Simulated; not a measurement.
BN (4 atoms in the cell), run with an electronic-structure code.

```
crystal:
  lattice:
    - [0.0, 2.4875365882, 3.8839996879]
    - [1.2205603423, 0.0, 3.8839996879]
    - [1.2205603423, 2.4875365882, 0.0]
  atoms:
    - { symbol: B, position: [0.8118057338, 0.8118057338, 0.1881942662] }
    - { symbol: B, position: [0.0618057338, 0.0618057338, 0.4381942662] }
    - { symbol: "N", position: [0.1881942662, 0.1881942662, 0.8118057338] }
    - { symbol: "N", position: [0.4381942662, 0.4381942662, 0.0618057338] }
basis:
  ecutwfc: 420
kpoints:
  mp_grid: { grid: [10, 10, 10] }
hamiltonian:
  xc: pbe
scf:
  occupations: { method: gaussian, width: 0.02 }
  max_iter: 5
output:
  forces: true
  eigenvalues: true
  stress: true
```

Run as:
```bash
dft run input.yaml --threads 1 --pin off --max-ram 2560MiB --backend cpu --events-out ev --progress --plain --runs-dir out
```

Q: Will this run converge, and how?

A: It converged, after 5 iterations. The residual falls at every step. The input holds an odd setting (too few SCF iterations), but it does no harm here.

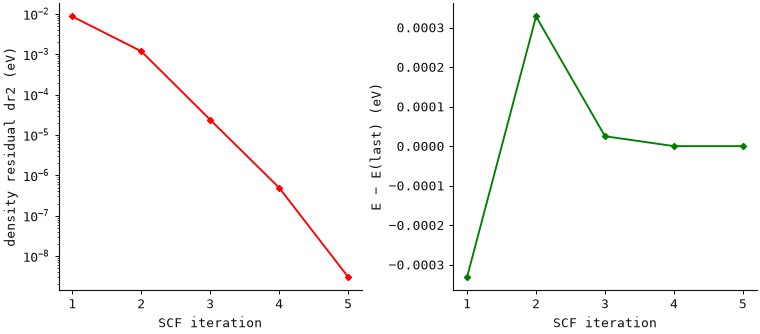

SCF iterations of a calculation: density residual dr2, Harris–Foulkes energy less its last value. The starting density is a sum of atomic densities corrected by a trained network.

Timing: the run behind this (4 atoms in its input) took 5.5 s on one thread of Arm Neoverse V2, with a peak memory of 0.33 GiB. The host was shared with other jobs. The program was a development build.
